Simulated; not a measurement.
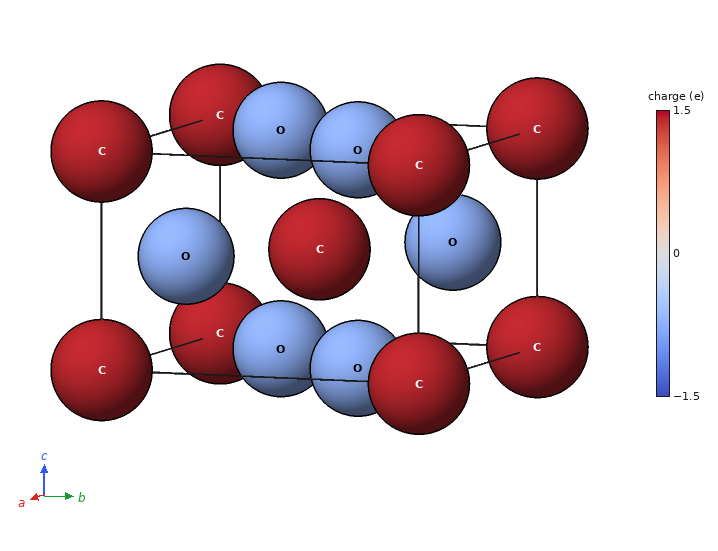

We look at a spheres-only model of the crystal slightly off an axis. The parallelepiped is the simulation cell. The atoms of this CO$_{2}$ cell are coloured by their Bader charge.

Calculation details: DFT, PAW plane waves, PBE; wavefunction cutoff 420 eV, Brillouin-zone sampling on a 7×7×10 mesh, Fermi-Dirac smearing of 0.1 eV, no spin polarisation.

Question: Summarise the charge transfer.

Answer: Most positive: C; most negative: O. Charges: about C +1.4 e; O -0.7 e.

Note that this is a generated cell, made by putting these elements into a known structure type (the compound may or may not exist in this form), and that it hasn't been relaxed. An electronic-structure calculation with the program was run on it.

At this level of theory the cell isn't at rest (force components up to 0.7 eV/Å), so its distances can differ from those at equilibrium, the more so the softer the solid.

Cost: the run behind this (6 atoms in its input) took 37 s of wall time on one thread (processor not recorded). The program was a development build.
